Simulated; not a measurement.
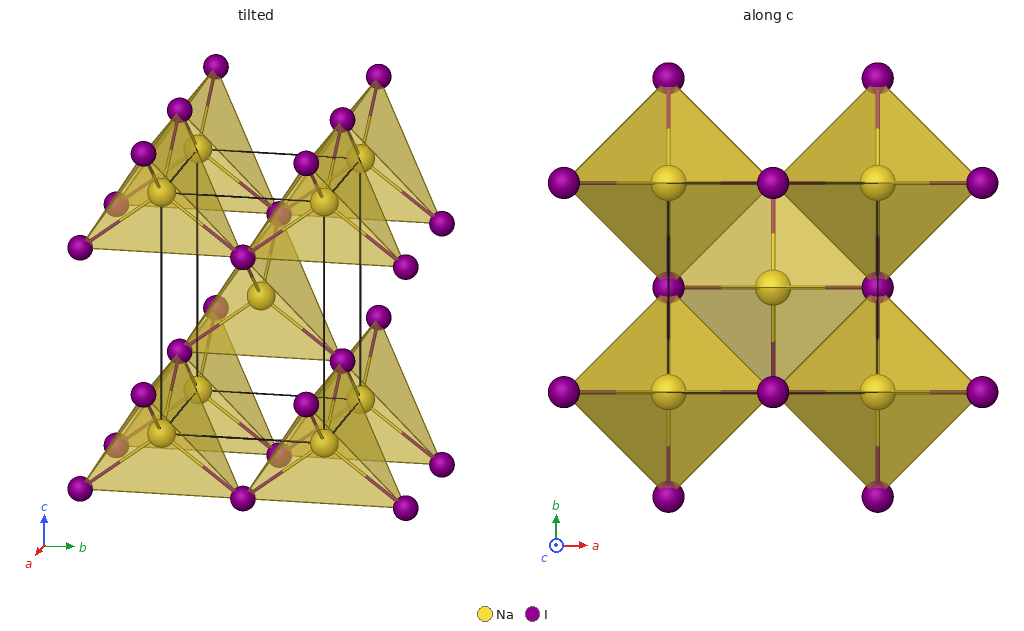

The figure gives a polyhedral picture of the atoms, viewed slightly off an axis and along the c axis. Atoms at the boundary of the conventional unit cell (the box) are drawn once for each face, edge or corner they touch. Some neighbours outside the box are added.

NaI, space group I-4m2 (No. 119), a = 4.900 Å, b = 4.900 Å, c = 7.350 Å, α = 90.00°, β = 90.00°, γ = 90.00°. It derives from a structure type filled with these elements by a generator (whether the compound takes this form wasn't checked). The cell was then strained or its atoms displaced on purpose. A calculation with the program used it as input.

This one geometry was computed with an electronic-structure code (DFT, plane waves, PAW) at three levels of theory: PBE, r2SCAN and HSE06. It was relaxed with r2SCAN and then strained.

> How does the band gap change with the level of theory?

PBE: a gap of 3.80 eV, direct; r2SCAN: a gap of 4.40 eV, direct; HSE06: a gap of 4.79 eV, direct.

> Collect the results in a table.

| level | cutoff (eV) | k-mesh of the run's cell | gap (eV) | pressure (GPa) |
| --- | --- | --- | --- | --- |
| PBE | 420 | 6×6×6 | 3.80 | 0.5 |
| r2SCAN | 500 | 6×6×6 | 4.40 | 0.1 |
| HSE06 | 420 | 4×4×4 | 4.79 | 0.3 |

Gaps are taken on the k-mesh, the band path or extra points of each run.

Wall-clock times with 2 atoms in the input: PBE single point, 5.1 s; r2SCAN single point, 8.8 s; HSE06 single point, 64 s. They ran on 4 threads (processor not recorded). Launch command: `dft run input.yaml --threads 4 --pin off --max-ram 3686MiB --backend cpu --events-out ev --progress --plain --runs-dir out`. Each time covers all that its run computed. The program was a development build.
